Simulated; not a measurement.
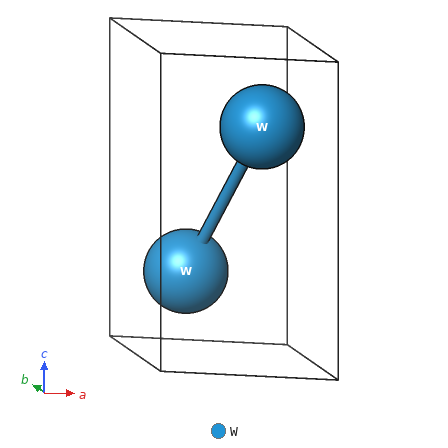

System: W, space group P6_3/mmc (No. 194). The picture shows the conventional cell.

Structure:
```
W
1.0
     2.73684    0.00000    0.00000
    -1.36842    2.37017    0.00000
     0.00000    0.00000    4.85706
W
2
Direct
  0.33333 0.66667 0.25000
  0.66667 0.33333 0.75000
```

Input of one of the runs behind the figure:
```
crystal:
  lattice:
    - [2.6998518521, 0.0, 0.0]
    - [-1.3499259261, 2.3381402904, 0.0]
    - [0.0, 0.0, 4.7914203786]
  atoms:
    - { symbol: W, position: [0.3333333333, 0.6666666667, 0.25] }
    - { symbol: W, position: [0.6666666667, 0.3333333333, 0.75] }
hamiltonian:
  xc: lda
  pseudopotentials:
    kind: paw
    paw:
      W: "pseudopotentials/W.paw"
basis:
  ecutwfc: 420
  fft_grid_basis: typed
kpoints:
  mp_grid: { grid: [15, 15, 8], shift: [0, 0, 0] }
magnetization:
  spin_polarized: false
scf:
  occupations: { method: fermi_dirac, width: 0.1 }
  lower_state_search: "off"
output:
  stress: true
  write_density: true
  write_potential: true
  elf: true
  volumetric_format: npy
```

Method: plane-wave DFT, scalar-relativistic PAW made under PBE with cores redone for the functional, no dispersion; the given relaxed cell is scaled uniformly, energy at zero smearing counts from the unscaled cell, pressure at the given Fermi-Dirac smearing is positive in compression. Level: LDA, no spin polarisation.

```
       setting    value
   wave cutoff   420 eV
smearing width   0.1 eV
        k mesh  15×15×8
```

V(given) is 15.75 Å³/atom.

Describe the result: the energy change per atom against V/V(given). The V/V(given) takes the values 0.88, 0.92, 0.96, 1.00, 1.04, 1.08, 1.12.

A third-order Birch–Murnaghan fit gives V0 = 15.73 Å³/atom, B0 = 309 GPa and B′ = 4.0. The energy change per atom is 265 meV at V/V(given) 0.88 and 184 meV at 1.12; the lowest computed point is at V/V(given) 1.00 (0 meV), in a single well.

```tsv
V/V(given)	energy change per atom (meV)
0.88	265
0.92	108
0.96	24
1.00	0
1.04	24
1.08	88
1.12	184
```

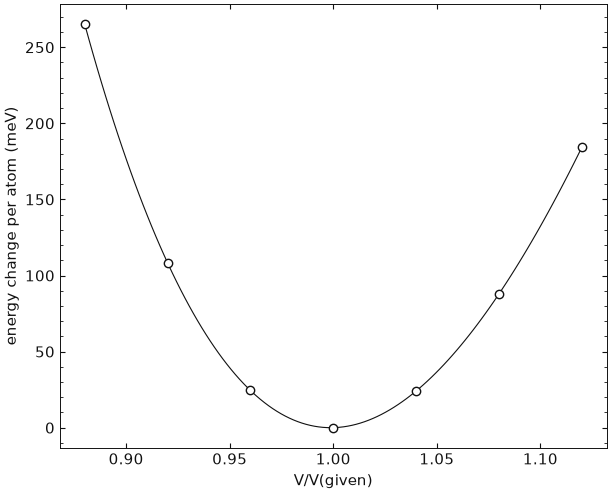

Run times: 7 timed runs behind this (inputs of 2 atoms) took 1.7 to 2.5 s of wall time each (median 2 s), on 2 threads (processor not recorded). The program was a development build.
